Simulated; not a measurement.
**What a change does: single-point calculation on NiGe$_{3}$**

System: NiGe$_{3}$ (Pm-3m, 4 atoms in the cell).
Method of run 1: DFT r2SCAN, scalar-relativistic, plane waves, PAW, spin-polarised.

The structure was built on a prototype by a generator; it need not be a known phase. Text and figures count atoms from 1; the logs count them from 0 in places.

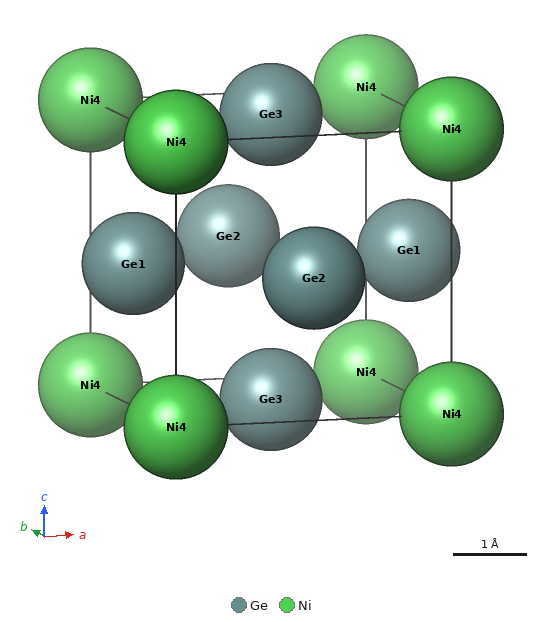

Figure 1. The input geometry (spheres-only view of the cell of the calculation, seen slightly off an axis; atoms are numbered from 1 in the order of the input). An atom can appear more than once, as a periodic image.

Input, run 1:
```yaml
crystal:
  lattice:
    - [3.9634904449, 0.0, 0.0]
    - [0.0, 3.9634904449, 0.0]
    - [0.0, 0.0, 3.9634904449]
  atoms:
    - { symbol: Ge, position: [0.0, 0.5, 0.5] }
    - { symbol: Ge, position: [0.5, 0.0, 0.5] }
    - { symbol: Ge, position: [0.5, 0.5, 0.0] }
    - { symbol: Ni, position: [0.0, 0.0, 0.0], spin: 2.5 }
basis:
  ecutwfc: 500
kpoints:
  mp_grid: { grid: [10, 10, 10] }
hamiltonian:
  xc: r2scan
scf:
  occupations: { method: gaussian, width: 0.1 }
  lower_state_search: "off"
output:
  forces: true
  stress: true
  eigenvalues: true
  populations: true
magnetization:
  spin_polarized: true
```

Launched with:
```bash
dft run input.yaml --threads 1 --pin off --max-ram 2560MiB --backend cpu --events-out ev --progress --plain --runs-dir out
```

Hardware: 1 thread of Arm Neoverse V2, 24 GiB of memory available, shared host.

Output, shortened to warnings, some set-up lines, iterations and results (run 1):
```
WARN: the starting moments were not kept: the SCF closed with an absolute magnetisation of 1.6e-5 μB, where they sum to 2.5 μB in size (1 site). That is at most 0.1 of that sum. Measured as dr2_m measures the in/out step, that magnetisation stands 4.3e-10 eV from none, at or under the dr2_threshold of 1.0e-7 eV: it is no larger than a step whose dr2_m would equal this threshold. The system may …
Basis set: ecut = 500 eV, 1575 PW (Γ), exchange–correlation on 120×120×120 points (64 copies of the dense FFT grid, shifted against one another)
Symmetry: 48 space group operations
k-points: 56 of 1000
Initial density: superposition of atomic densities (chi_scale 0.1, normalization cell)
[...]
SCF iter   1: F=-18740.895943 eV  HF=-18752.538767 eV  |F-HF|=1.16e1  |Δ(HF+E_count)|=         —  Δρ=2.00e-1 (↑4.05e-2 ↓2.00e-1)  dr2=1.47e1  dr2_τ=8.85e-2  dr2_m=7.95e0  …
SCF iter   2: F=-18751.235520 eV  HF=-18751.806899 eV  |F-HF|=5.71e-1  |Δ(HF+E_count)|=   7.32e-1  Δρ=7.40e-2 (↑7.40e-2 ↓3.69e-2)  dr2=5.31e-1  dr2_τ=1.39e-2  dr2_m=1.65e0  …
SCF iter   3: F=-18750.903708 eV  HF=-18751.932509 eV  |F-HF|=1.03e0  |Δ(HF+E_count)|=   1.26e-1  Δρ=8.03e-2 (↑3.77e-2 ↓8.03e-2)  dr2=1.67e0  dr2_τ=1.19e-2  dr2_m=1.95e0  …
SCF iter   4: F=-18737.528897 eV  HF=-18752.724468 eV  |F-HF|=1.52e1  |Δ(HF+E_count)|=   7.92e-1  Δρ=1.02e-1 (↑8.38e-2 ↓1.02e-1)  dr2=1.79e1  dr2_τ=3.13e-2  dr2_m=6.27e-2  …
SCF iter   5: F=-18751.806957 eV  HF=-18751.790990 eV  |F-HF|=1.60e-2  |Δ(HF+E_count)|=   9.33e-1  Δρ=4.94e-2 (↑4.94e-2 ↓2.41e-2)  dr2=2.98e-1  dr2_τ=1.12e-2  dr2_m=7.66e-1  …
[... 18 lines ...]
SCF iter  24: F=-18752.128644 eV  HF=-18752.128643 eV  |F-HF|=1.63e-7  |Δ(HF+E_count)|=   5.65e-7  Δρ=1.27e-5 (↑1.27e-5 ↓8.72e-6)  dr2=2.37e-7  dr2_τ=2.71e-10  dr2_m=2.40e-9  …
SCF iter  25: F=-18752.128644 eV  HF=-18752.128644 eV  |F-HF|=9.72e-8  |Δ(HF+E_count)|=   2.55e-7  Δρ=4.45e-6 (↑4.45e-6 ↓9.23e-7)  dr2=7.81e-9  dr2_τ=1.70e-11  dr2_m=3.61e-9  …
SCF iter  26: F=-18752.128644 eV  HF=-18752.128644 eV  |F-HF|=1.33e-8  |Δ(HF+E_count)|=   1.09e-7  Δρ=1.76e-6 (↑5.44e-7 ↓1.76e-6)  dr2=9.46e-10  dr2_τ=3.78e-12  …
SCF iter  27: F=-18752.128644 eV  HF=-18752.128644 eV  |F-HF|=1.20e-10  |Δ(HF+E_count)|=   1.74e-8  Δρ=8.03e-7 (↑5.93e-7 ↓8.03e-7)  dr2=9.11e-10  dr2_τ=6.99e-13  …
SCF 1 converged in 27 iterations: F = -18752.128644 eV  dr2 = 9.11e-10
this state was not tested for a lower state beside it, because the mixer in use, unlike msr1, does not test its closes by its own steps (another_mixer; see scf.mixing.algorithm and scf.lower_state_search)
SCF converged after 27 iterations
Magnetization: 0.0000 μB (30.0000 up, 30.0000 down)
Absolute magnetization: 0.0000 μB (∫|ρ↑−ρ↓|, with the PAW one-centre terms)
Spin contamination: 0.0000 ħ² per cell (⟨S²⟩ above its minimum at these occupations)
Per-site moments (μB) at R_I (Å): [(-4.874027026188717e-7, 1.1560770254372115), (-4.874027023378295e-7, 1.1560770254372115), (-4.87402702519382e-7, 1.1560770254372115), (1.0855864083879664e-5, 1.1560770254372115)]
Free energy (F): -18752.128644 eV
Harris-Foulkes:  -18752.128644 eV  (|F-HF|=1.20e-10)
Internal energy: -18752.120967 eV  (E = F + TS)
E sigma→0 (E₀):  -18752.124806 eV
Entropy (-TS):   -0.007676 eV (-1.919 meV/atom)
Fermi energy:    13.614905 eV
--- Per-component energies (eV) ---
  E_band       = -647.755970
  E_kinetic    = 618.055292
  E_local      = -10054.895095  (includes V_loc(G=0)·N_el)
  E_nonlocal   = 1904.476875
  E_hartree    = 4362.740936
  E_xc         = -285.794382
  E_vxc        = -320.973213  (∫ρ·V_xc dr)
  E_paw        = -7748.286957  (= ΣΔE_a)
  E_vpaw       = -1540.394385  (= ΣTr[D̂ρ^β])
  E_aug_tail   = 0.000267  (compensation charges beyond the density's cutoff)
  E_vtau       = 20.494867  (kinetic-family band-sum trace: ∫τ·v_τ [+ j·A + Jᵃ·Aᵃ] dr)
  E_ewald      = -7544.860536
  E_core_change = -3.557366  (= ΣΔE_core)
  E_smearing   = -0.007676  (= −TS)
  E_closure    = 0.000000  (closes the sum)
  Σ components = -18752.128644   (vs F -18752.128644, Δ=0.00e0)
--- Forces (eV/Å), atoms counted from 1 ---
  atom   1  Ge     0.00000000     0.00000000     0.00000000
  atom   2  Ge     0.00000000    -0.00000000     0.00000000
  atom   3  Ge     0.00000000    -0.00000000     0.00000000
  atom   4  Ni     0.00000000     0.00000000     0.00000000
  max |Σ_I F_I| component: 4.54e-29 eV/Å
--- Stress (GPa, compression-positive) ---
        1.575180      -0.000000       0.000000
        0.000000       1.575180      -0.000000
        0.000000       0.000000       1.575180
  P = ⅓ Tr σ = 1.5752 GPa (15.752 kbar)
--- Löwdin populations: 4 sites ---
  site symbol       q [e]    m [muB]
     0     Ge     14.0903    -0.0000
     1     Ge     14.0903    -0.0000
     2     Ge     14.0903    -0.0000
     3     Ni     17.4818     0.0000
  spilling = 0.004123 (of n_electrons = 60.000000)
```

For run 2 the input was changed thus:
```diff
-    - { symbol: Ni, position: [0.0, 0.0, 0.0], spin: 2.5 }
+    - { symbol: Ni, position: [0.0, 0.0, 0.0] }
-  populations: true
-magnetization:
-  spin_polarized: true
```

What does this change do to the results?

The energy is the same within 0.01 meV per atom. The SCF takes 10 iterations against 27. On the same kind of shared host run 2 took about 0.21 times as long. The two runs start from different initial densities, which also moves the count.

Output, shortened to warnings, some set-up lines, iterations and results (run 2):
```
Basis set: ecut = 500 eV, 1575 PW (Γ), exchange–correlation on 120×120×120 points (64 copies of the dense FFT grid, shifted against one another)
Symmetry: 48 space group operations
k-points: 56 of 1000
Initial density: superposition of atomic densities (neutral atoms: chi_scale 0, normalization atom), corrected by the library's trained network
[...]
SCF iter   1: F=-18751.433410 eV  HF=-18752.084506 eV  |F-HF|=6.51e-1  |Δ(HF+E_count)|=         —  Δρ=4.25e-2  dr2=8.77e-1  dr2_τ=5.37e-2  ethr=1.77e-3  ⟨swp⟩=5.3  Hψ=7138  …
SCF iter   2: F=-18749.949976 eV  HF=-18752.308034 eV  |F-HF|=2.36e0  |Δ(HF+E_count)|=   2.24e-1  Δρ=7.03e-2  dr2=2.28e0  dr2_τ=9.33e-3  ethr=1.46e-3  ⟨swp⟩=2.3  Hψ=4385  …
SCF iter   3: F=-18752.039550 eV  HF=-18752.136168 eV  |F-HF|=9.66e-2  |Δ(HF+E_count)|=   1.72e-1  Δρ=1.63e-2  dr2=1.27e-1  dr2_τ=7.64e-4  ethr=1.46e-3  ⟨swp⟩=2.1  Hψ=3013  …
SCF iter   4: F=-18752.123442 eV  HF=-18752.127385 eV  |F-HF|=3.94e-3  |Δ(HF+E_count)|=   8.78e-3  Δρ=3.92e-3  dr2=6.21e-3  dr2_τ=5.30e-5  ethr=2.12e-4  ⟨swp⟩=2.0  Hψ=2802  …
SCF iter   5: F=-18752.127876 eV  HF=-18752.127885 eV  |F-HF|=8.58e-6  |Δ(HF+E_count)|=   5.00e-4  Δρ=1.57e-3  dr2=1.33e-3  dr2_τ=1.01e-5  ethr=1.03e-5  ⟨swp⟩=2.0  Hψ=2589  …
SCF iter   6: F=-18752.127876 eV  HF=-18752.128620 eV  |F-HF|=7.44e-4  |Δ(HF+E_count)|=   7.35e-4  Δρ=1.25e-3  dr2=8.19e-4  dr2_τ=2.87e-6  ethr=2.22e-6  ⟨swp⟩=2.0  Hψ=3429  …
SCF iter   7: F=-18752.128509 eV  HF=-18752.128622 eV  |F-HF|=1.13e-4  |Δ(HF+E_count)|=   2.16e-6  Δρ=6.97e-4  dr2=1.98e-4  dr2_τ=2.51e-7  ethr=1.36e-6  ⟨swp⟩=2.0  Hψ=2512  …
SCF iter   8: F=-18752.128642 eV  HF=-18752.128642 eV  |F-HF|=2.06e-7  |Δ(HF+E_count)|=   1.96e-5  Δρ=9.76e-5  dr2=4.07e-6  dr2_τ=2.24e-8  ethr=3.30e-7  ⟨swp⟩=2.0  Hψ=2532  …
SCF iter   9: F=-18752.128644 eV  HF=-18752.128644 eV  |F-HF|=9.57e-8  |Δ(HF+E_count)|=   2.07e-6  Δρ=1.20e-5  dr2=9.48e-8  dr2_τ=8.04e-10  ethr=1.67e-10  ⟨swp⟩=7.4  Hψ=9596  …
SCF iter  10: F=-18752.128644 eV  HF=-18752.128644 eV  |F-HF|=3.34e-9  |Δ(HF+E_count)|=   1.43e-7  Δρ=3.49e-6  dr2=1.12e-8  dr2_τ=1.75e-10  ethr=1.58e-10  ⟨swp⟩=2.7  Hψ=6552  …
SCF 1 converged in 10 iterations: F = -18752.128644 eV  dr2 = 1.12e-8
SCF converged after 10 iterations
Free energy (F): -18752.128644 eV
Harris-Foulkes:  -18752.128644 eV  (|F-HF|=3.34e-9)
Internal energy: -18752.120967 eV  (E = F + TS)
E sigma→0 (E₀):  -18752.124806 eV
Entropy (-TS):   -0.007676 eV (-1.919 meV/atom)
Fermi energy:    13.614897 eV
--- Per-component energies (eV) ---
  E_band       = -647.758742
  E_kinetic    = 618.055120
  E_local      = -10054.899863  (includes V_loc(G=0)·N_el)
  E_nonlocal   = 1904.477632
  E_hartree    = 4362.745012
  E_xc         = -285.794181
  E_vxc        = -320.972933  (∫ρ·V_xc dr)
  E_paw        = -7748.287054  (= ΣΔE_a)
  E_vpaw       = -1540.397527  (= ΣTr[D̂ρ^β])
  E_aug_tail   = 0.000267  (compensation charges beyond the density's cutoff)
  E_vtau       = 20.494851  (kinetic-family band-sum trace: ∫τ·v_τ [+ j·A + Jᵃ·Aᵃ] dr)
  E_ewald      = -7544.860536
  E_core_change = -3.557366  (= ΣΔE_core)
  E_smearing   = -0.007676  (= −TS)
  E_closure    = 0.000000  (closes the sum)
  Σ components = -18752.128644   (vs F -18752.128644, Δ=0.00e0)
--- Forces (eV/Å), atoms counted from 1 ---
  atom   1  Ge     0.00000000    -0.00000000     0.00000000
  atom   2  Ge     0.00000000    -0.00000000     0.00000000
  atom   3  Ge     0.00000000     0.00000000    -0.00000000
  atom   4  Ni    -0.00000000    -0.00000000     0.00000000
  max |Σ_I F_I| component: 1.30e-28 eV/Å
--- Stress (GPa, compression-positive) ---
        1.575243       0.000000       0.000000
        0.000000       1.575243       0.000000
        0.000000       0.000000       1.575243
  P = ⅓ Tr σ = 1.5752 GPa (15.752 kbar)
```

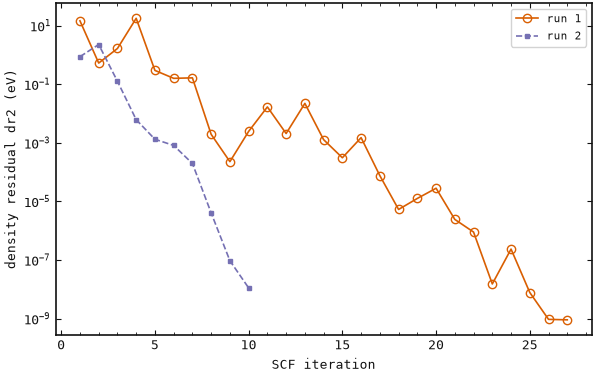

Figure 2. Convergence of the two runs: density residual dr2 against the SCF iteration. Run 1 takes 27 iterations in all, and run 2 takes 10.

The two runs side by side:

| quantity | run 1 | run 2 |
| --- | --- | --- |
| outcome | converged | converged |
| free energy per atom (eV) | −4688.0322 | −4688.0322 |
| energy per atom, smearing taken to zero (eV) | −4688.0312 | −4688.0312 |
| gap on the mesh (eV) | 0.00 | 0.00 |
| net moment of the cell (μB) | 0.00 | – |
| absolute moment of the cell (μB) | 0.00 | – |
| pressure (GPa) | 1.58 | 1.58 |
| largest force (eV/Å) | 0.000 | 0.000 |
| SCF iterations | 27 | 10 |
| irreducible k-points | 56 | 56 |
| plane waves at Γ | 1575 | 1575 |
| wall time (shared host) | 96 s | 20 s |

For run 1: The electronic state found may not be the lowest one. Warnings: starting moments were lost or changed; no lower state was ruled out. For run 2: The run has no spin polarisation, so a magnetic state may lie lower.
